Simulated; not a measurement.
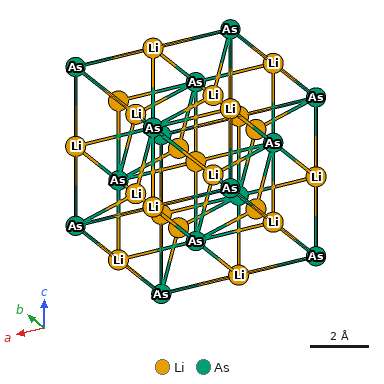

A ball-and-stick picture of a crystal structure, seen from a general direction. The outline marks the conventional unit cell.

Cell constants: a = 6.13 Å, b = 6.13 Å, c = 6.13 Å, α = 90.00°, β = 90.00°, γ = 90.00°.

The composition is Li₃As.

Q: Give the crystal system and centring.

A: Face-centred cubic.

Q: Which of the 230 space groups is it?

A: Fm-3m (No. 225), with Li on 4b, Li on 8c and As on 4a.

Q: Give the prototype.

A: D0₃ (BiF₃ or Fe₃Al type).

Q: Does the bonding give isolated units, chains, sheets or a framework?

A: The bonds build a three-dimensional framework.

The structure was taken from a textbook structure type filled with these elements (whether it is the usual form wasn't checked). Atoms and cell were optimised with the program, DFT PBE, scalar-relativistic, plane waves, PAW.

Run time: the PBE cell relaxation behind this (4 atoms in its input) took 5.2 s on one thread of Intel Xeon 6975P-C (Granite Rapids), with a peak memory of 0.44 GiB. The host was shared, so the time is rough. The program was a development build.
